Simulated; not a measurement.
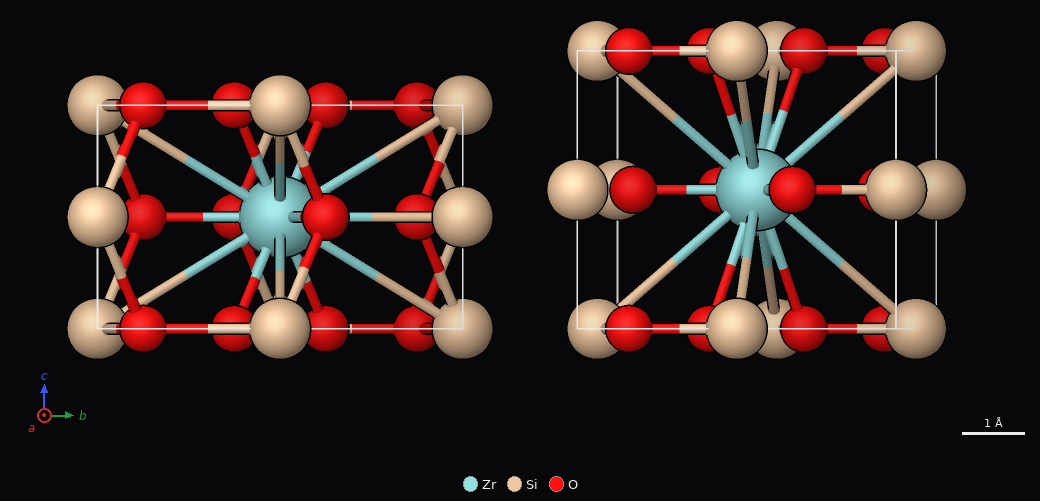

Two geometries of a crystal of ZrSi3O8 (a generated structure, set up in Cmmm) (coarse preliminary run), drawn at one scale. One is the start of a relaxation, the other its converged end. The picture is a ball-and-stick view of the cell of the calculation, seen along the a axis.

All numbers below come from DFT PBE, scalar-relativistic, plane waves, PAW. Set-up: plane-wave cutoff 420 eV; k-point mesh 4 × 4 × 6; occupations gaussian; smearing width 0.1 eV; no spin polarisation; cell and atoms relaxed; force threshold 0.04 eV/Å; at most 70 steps.

Question: Which of the two is the end point?

Answer: The right one is the relaxed one. The largest moves relative to the cell, 0.20 Å, are those of O atoms. Si and Zr stay in place. The drawn cell changes as follows: a = b 6.283 → 5.749 Å (−8.5 %), c 3.627 → 4.509 Å (+24.3 %), γ 109.5° → 122.5°; the volume changes by −6.9 %. Some distances before and after: Si–Zr 3.627 → 2.766 Å, Si–Si 3.627 → 2.766 Å, O–Si 2.221 → 1.708 Å, O–Si 2.221 → 1.747 Å. New near contacts form: O–Si (2.22 → 1.71 Å). Bond angles that change, for instance: Zr–O–Zr 109.5° → 118.9°, Si–O–Si 109.5° → 104.7°. The space group stays Cmmm (No. 65). After 22 accepted moves (26 points after the start) the energy has fallen by 6.285 eV per cell of the calculation. Largest force component: 1.5 eV/Å at the start, 0.01 eV/Å at the end. The pressure goes from −30.86 to 0.09 GPa. The line search rejected the trial step at point 14 of the run, counted from 0. The SCF was repeated 3 times at an unchanged geometry on a basis and grid sized afresh for the cell, which shifted the energy by 0.230 eV per cell of the calculation at most.

Timing: the PBE cell relaxation behind this (12 atoms in its input) took 5.4 min of wall time on one thread of Arm Neoverse V2, with a peak memory of 0.47 GiB. The command was `dft run input.yaml --threads 1 --pin off --max-ram 2560MiB --backend cpu --events-out ev --progress --plain --runs-dir out`. The host was shared, and the program was a development build.
